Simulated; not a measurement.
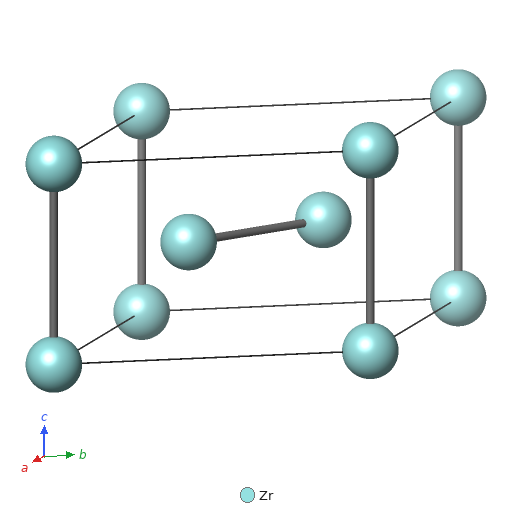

System: Zr, space group P6/mmm (No. 191). The picture shows the conventional cell.

The given structure:
```
Zr
1.0
     5.08889    0.00000    0.00000
    -2.54444    4.40711    0.00000
     0.00000    0.00000    3.16805
Zr
3
Direct
  0.00000 0.00000 0.00000
  0.33333 0.66667 0.50000
  0.66667 0.33333 0.50000
```

Method: plane-wave DFT, scalar-relativistic PAW made under PBE with cores redone for the functional, no dispersion; the given relaxed cell is scaled uniformly, energy at zero smearing counts from the unscaled cell, pressure at the given Fermi-Dirac smearing is positive in compression. Level: RPBE, no spin polarisation.

- wave cutoff: 420 eV
- smearing width: 0.1 eV
- k mesh: 8×8×11

V(given) is 23.68 Å³/atom.

What does the calculation give for the energy change per atom and pressure against V/V(given)? The V/V(given) takes the values 0.88, 0.92, 0.96, 1.00, 1.04, 1.08, 1.12.

A third-order Birch–Murnaghan fit gives V0 = 23.66 Å³/atom, B0 = 90.7 GPa and B′ = 3.5. The energy change per atom is 114 meV at V/V(given) 0.88 and 83 meV at 1.12; the lowest computed point is at V/V(given) 1.00 (0 meV). The pressure falls from 14.39 GPa at V/V(given) 0.88 to −8.34 GPa at 1.12, and changes sign near 1.00.

| V/V(given) | energy change per atom (meV) | pressure (GPa) |
| --- | --- | --- |
| 0.88 | 114 | 14.39 |
| 0.92 | 47 | 8.70 |
| 0.96 | 11 | 3.96 |
| 1.00 | 0 | 0.01 |
| 1.04 | 11 | −3.29 |
| 1.08 | 39 | −6.05 |
| 1.12 | 83 | −8.34 |

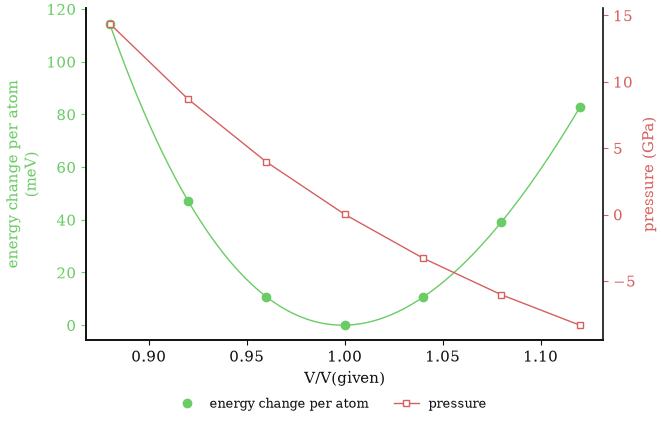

Run times: 7 timed runs behind this (RPBE equation of state; inputs of 3 atoms) took 1.6 to 3.1 s of wall time each (median 1.8 s), on 2 threads of Intel Xeon Platinum 8488C (Sapphire Rapids). The hosts were shared, so the times are rough. The program was a development build.
